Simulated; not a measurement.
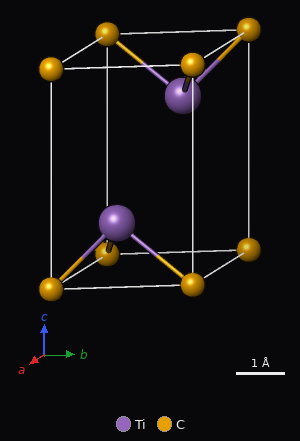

Phonons of a crystal of Ti$_{2}$C (a generated structure), space group P-3m1 (No. 164), at the zone centre. A ball-and-stick model of the cell of the calculation, seen slightly off an axis.

These are results of an electronic-structure code, DFT PBE+D3(BJ), scalar-relativistic, plane waves, PAW, not measurements. (plane-wave cutoff 420 eV; k-point mesh 18 × 18 × 10; occupations fermi dirac; smearing width 0.15 eV; no spin polarisation)

The frequencies depend somewhat on the k-mesh and the smearing.

Give the spectrum at this point.

Answer. The calculation's cell holds 3 atoms, so there are 6 optical modes, in 4 levels. The optical modes span E_g + A₁g + A₂u + E_u. No level is unstable.

| level | symmetry | frequency (cm⁻¹) | activity |
| --- | --- | --- | --- |
| 1 | E_g | 249 | Raman-active |
| 2 | A₁g | 336 | Raman-active |
| 3 | A₂u | 579 | infrared-active |
| 4 | E_u | 628 | infrared-active |

The crystal is a metal, so free carriers screen the infrared response.

The modes drawn as arrows (one member of each degenerate set):

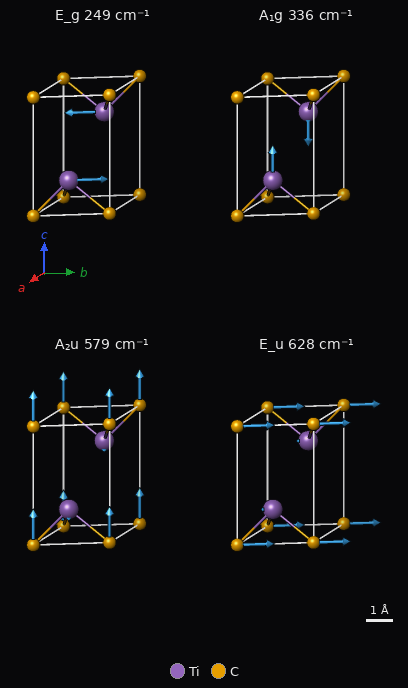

The PBE+D3(BJ) phonon run behind this took 5.5 min of wall time on one thread of Arm Neoverse V1, with a peak memory of 2 GiB. Launch command: `dft run input.yaml --threads 1 --pin off --max-ram 3072MiB --backend cpu --events-out ev --progress --plain --runs-dir out`. The host was shared with other jobs. The program was a development build.
